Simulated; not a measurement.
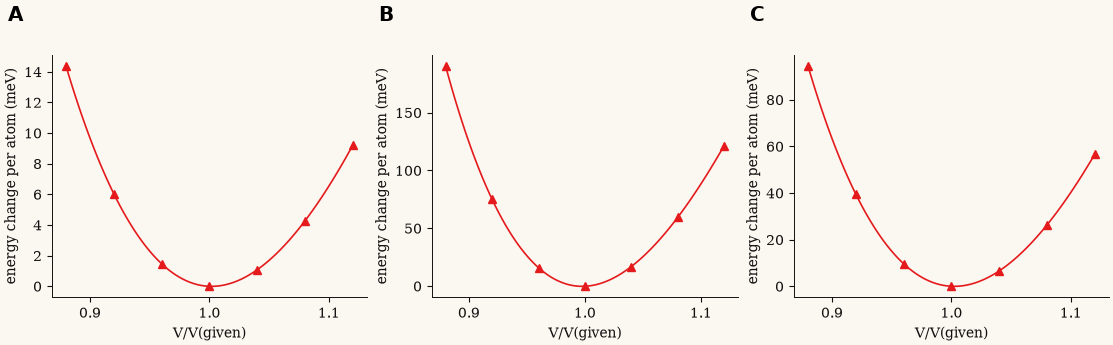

Each panel shows the energy change per atom against V/V(given) for one of these solids: Pt, Pm-3m (No. 221), 18.1 Å³/atom; Rb, P6_3/mmc (No. 194), 91.3 Å³/atom; Sb, P6_3/mmc (No. 194), 27.4 Å³/atom.

Computed with an electronic-structure code: plane-wave DFT, scalar-relativistic PAW made under PBE with cores redone for the functional, no dispersion; the given relaxed cell is scaled uniformly, energy at zero smearing counts from the unscaled cell, pressure at the given Fermi-Dirac smearing is positive in compression. Level: PBE, no spin polarisation.

> Which panel belongs to which solid?

A is Rb (energy change per atom from 0.00 meV to 14.35 meV, V0 91.45 Å³/atom, B0 2.77 GPa); B is Pt (energy change per atom from 0 meV to 190 meV, V0 18.06 Å³/atom, B0 185 GPa); C is Sb (energy change per atom from 0.00 meV to 94.29 meV, V0 27.48 Å³/atom, B0 58.5 GPa).

Run times: 21 timed runs behind this (PBE equation of state) took 1.3 to 17 s of wall time each (median 5 s), on one thread of Intel Xeon Platinum 8259CL (Skylake/Cascade Lake). The hosts were shared with other jobs. The program was a development build.
